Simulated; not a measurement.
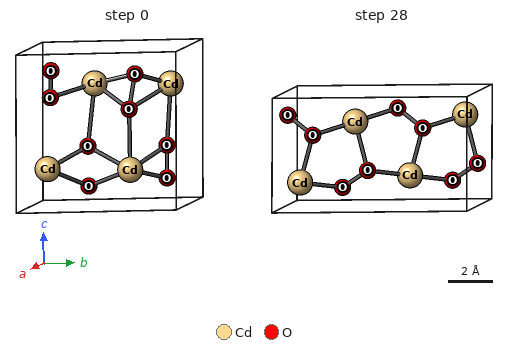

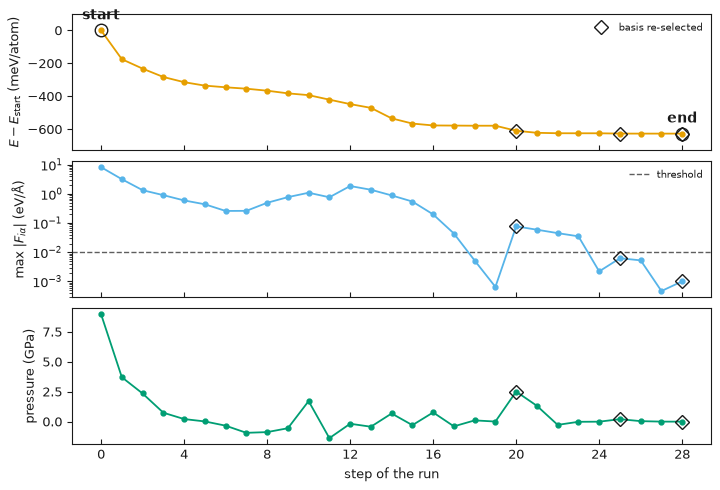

First and last geometry of a relaxation of a crystal of CdO₂ (built on the MoS2-164 type type), with the history of the run. The picture is a ball-and-stick view of the cell of the calculation, seen slightly off an axis.

Case: shaken.

Level of theory: DFT, PBEsol, plane waves, PAW. (plane-wave cutoff 420 eV; k-point mesh 6 × 6 × 4; occupations fermi dirac; smearing width 0.05 eV; no spin polarisation; cell and atoms relaxed; force threshold 0.01 eV/Å; at most 120 steps)

### Read the history and describe the run.

It converged. The atom that moves furthest relative to the cell is an O atom (1.30 Å roughly along [−1 2 0]). Largest moves by element: O 1.30 Å, Cd 0.95 Å. The volume changes by −13.2 %, with a 3.710 → 3.489 Å (−5.9 %), b 7.417 → 8.889 Å (+19.8 %), c 7.317 → 5.297 Å (−27.6 %), α 90.9° → 90.0°, β 89.5° → 90.0°, γ 120.1° → 113.1°. Among the contacts that change: Cd–O 4.264 → 2.303 Å, Cd–O 4.151 → 2.303 Å, Cd–O 3.984 → 2.303 Å, Cd–O 3.955 → 2.303 Å. New near contacts form: Cd–O (3.96 → 2.30 Å), Cd–O (3.98 → 2.30 Å), Cd–O (4.15 → 2.30 Å), Cd–O (4.26 → 2.30 Å). Near contacts open: Cd–O (2.03 → 3.20 Å), Cd–O (2.08 → 3.20 Å), Cd–O (2.09 → 3.20 Å), Cd–O (2.10 → 3.20 Å). Bond angles that change, for instance: Cd–O–O 55.4° → 113.8°, O–Cd–O 126.6° → 180.0°, O–O–Cd 60.8° → 113.8°. The space group (tolerance 0.01 Å) goes from P1 (No. 1) to Pnnm (No. 58). Over 25 accepted moves (28 points after the start) the energy falls by 627 meV per atom. The largest force component goes from 8.3 to 0.001 eV/Å. Pressure: 8.97 GPa at the start and 0.00 GPa at the end. The SCF was repeated 3 times at an unchanged geometry on a basis and grid sized afresh for the cell, which shifted the energy by 30.5 meV per atom at most. The run took 7.3 min on 1 × NVIDIA H100 80GB HBM3 with 2 threads of AMD EPYC 7R13 Processor (Zen 3), on a shared host, peak memory 1.4 GiB.
